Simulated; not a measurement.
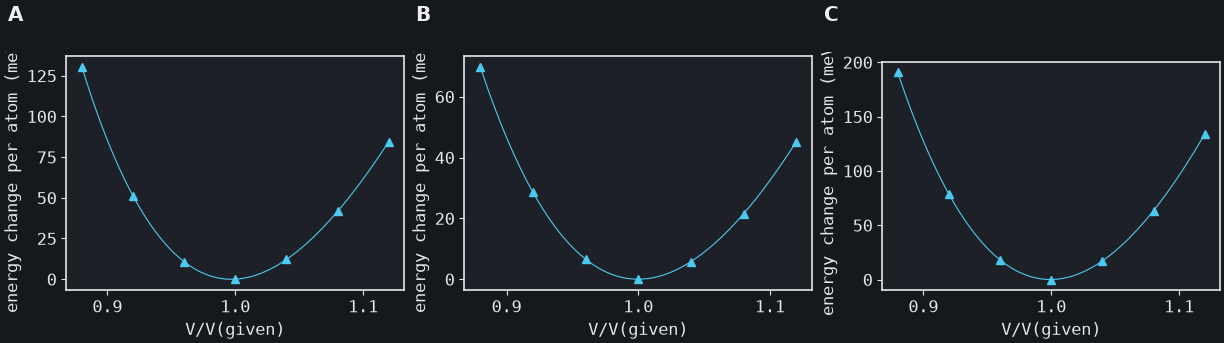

Each panel shows the energy change per atom against V/V(given) for one of these solids: Al, P6_3/mmc (No. 194), 16.9 Å³/atom; Pd, P6_3/mmc (No. 194), 15.9 Å³/atom; Ta, P6_3/mmc (No. 194), 19.1 Å³/atom.

Method: plane-wave DFT, scalar-relativistic PAW made under PBE with cores redone for the functional, no dispersion; the given relaxed cell is scaled uniformly, energy at zero smearing counts from the unscaled cell, pressure at the given Fermi-Dirac smearing is positive in compression. Level: RPBE, no spin polarisation.

Which panel belongs to which solid?

Answer. A is Pd (energy change per atom from 0 meV to 131 meV, V0 15.84 Å³/atom, B0 145 GPa); B is Al (energy change per atom from 0.00 meV to 69.86 meV, V0 16.93 Å³/atom, B0 72.9 GPa); C is Ta (energy change per atom from 0 meV to 191 meV, V0 19.11 Å³/atom, B0 184 GPa).

Cost: 21 timed runs behind this (RPBE equation of state; inputs of 2 to 4 atoms) took 1.2 to 4 s of wall time each (median 1.5 s), on 2 threads of Intel Xeon Platinum 8488C (Sapphire Rapids), where recorded. Some hosts were shared, so the times are rough. The program was a development build.
